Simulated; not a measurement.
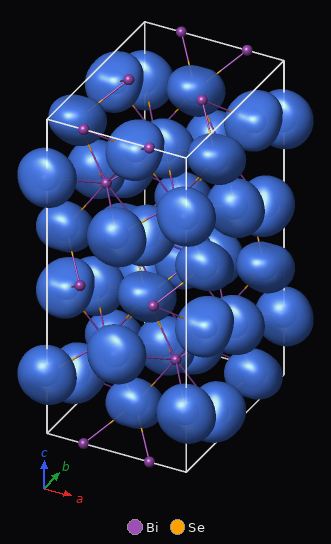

Bi2Se3. Isosurface of the ELF at 0.65 (blue), seen at an oblique angle. Core shells and regions of very low density are left out. Sticks mark near contacts.

Space group Fmmm; a cell that goes back to a database of computed crystals (as listed there, or changed since), not necessarily the ambient phase; started from the K2P3-69 prototype, which need not be the ambient phase.

Method: DFT, r2SCAN+rVV10, plane waves, PAW.

In a PAW calculation such maps are meaningful between the atoms, not at the nuclei.

### Identify the bonds, lone pairs and shells in this picture.

The ELF exceeds this value in 24 regions wrapped around Se (the valence shell of each), counted in one cell of 40 atoms. Regions shared between cells count once.

Values along some short contacts:
Bi–Se (2.90 Å): the ELF is about 0.45 at the midpoint and 0.30 at its lowest between the atoms. Bi–Se (3.07 Å): the ELF is about 0.35 at the midpoint.

Run time: the r2SCAN+rVV10 single point behind this (10 atoms in its input) needed 84 s (wall time) on 4 threads of Arm Neoverse V1, with a peak memory of 2.7 GiB. The host was shared, and the program was a development build.
